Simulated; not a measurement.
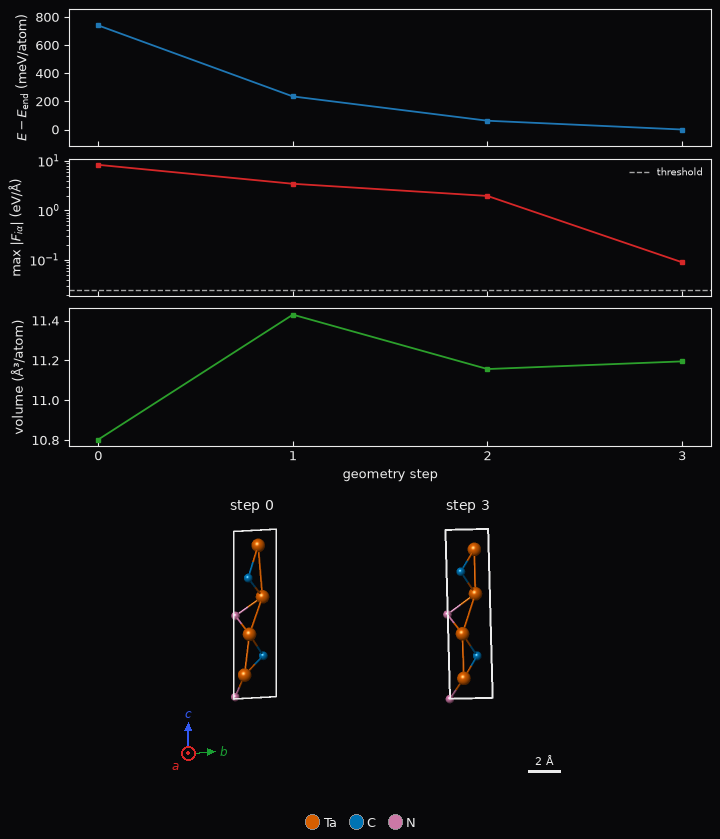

First and last geometry of a relaxation of solid Ta2CN (a generated structure, set up in P1) (coarse preliminary run), with the history of the run. A ball-and-stick model of the cell of the calculation, seen along the a axis.

The calculation used DFT PBE, scalar-relativistic, plane waves, PAW. Set-up: plane-wave cutoff 420 eV; k-point mesh 12 × 12 × 2; occupations gaussian; smearing width 0.2 eV; no spin polarisation; cell and atoms relaxed; force threshold 0.025 eV/Å; at most 60 steps.

Q: Read the history and describe the run.

A: The run was cut off at its time limit before it had confirmed the relaxation, so the last structure need not be the relaxed one. After 3 geometry steps the energy has fallen by 741 meV per atom. Largest force component: 8.3 eV/Å at the start, 0.09 eV/Å at the end. The pressure goes from 45.91 to 0.33 GPa. The atom that moves furthest relative to the cell is a Ta atom (0.44 Å along [−1 3 −1]). By element the largest moves are Ta 0.44 Å, C 0.37 Å, N 0.31 Å. The volume changes by +3.6 %, with a 3.074 → 3.113 Å (+1.3 %), b 3.104 → 3.122 Å (+0.6 %), c 10.557 → 10.647 Å (+0.8 %), α 86.9° → 90.0°, β 90.7° → 90.0°, γ 120.8° → 120.1°. Among the contacts that change: C–Ta 2.796 → 2.275 Å, Ta–Ta 3.257 → 2.801 Å, C–Ta 1.847 → 2.292 Å, C–Ta 2.718 → 2.284 Å. Bond angles that change, for instance: Ta–C–Ta 67.2° → 86.2°, Ta–N–Ta 161.3° → 179.6°, Ta–N–Ta 72.7° → 89.9°. The space group stays P1 (No. 1).

| step | E − E(0), meV/atom | largest force component, eV/Å | pressure, GPa | volume, Å³/atom |
| --- | --- | --- | --- | --- |
| 0 | 0.00 | 8.3347 | 45.91 | 10.803 |
| 1 | -505.22 | 3.4529 | 5.51 | 11.430 |
| 2 | -678.01 | 1.9618 | 4.90 | 11.157 |
| 3 | -740.62 | 0.0898 | 0.33 | 11.195 |

The PBE cell relaxation behind this (8 atoms in its input) was stopped at its time limit after 9.6 min of wall time on one thread of AMD EPYC (Zen 3), with a peak memory of 0.67 GiB. The command was `dft run input.yaml --threads 1 --pin off --max-ram 2560MiB --backend cpu --events-out ev --progress --plain --runs-dir out`. The host was shared, and the program was a development build.
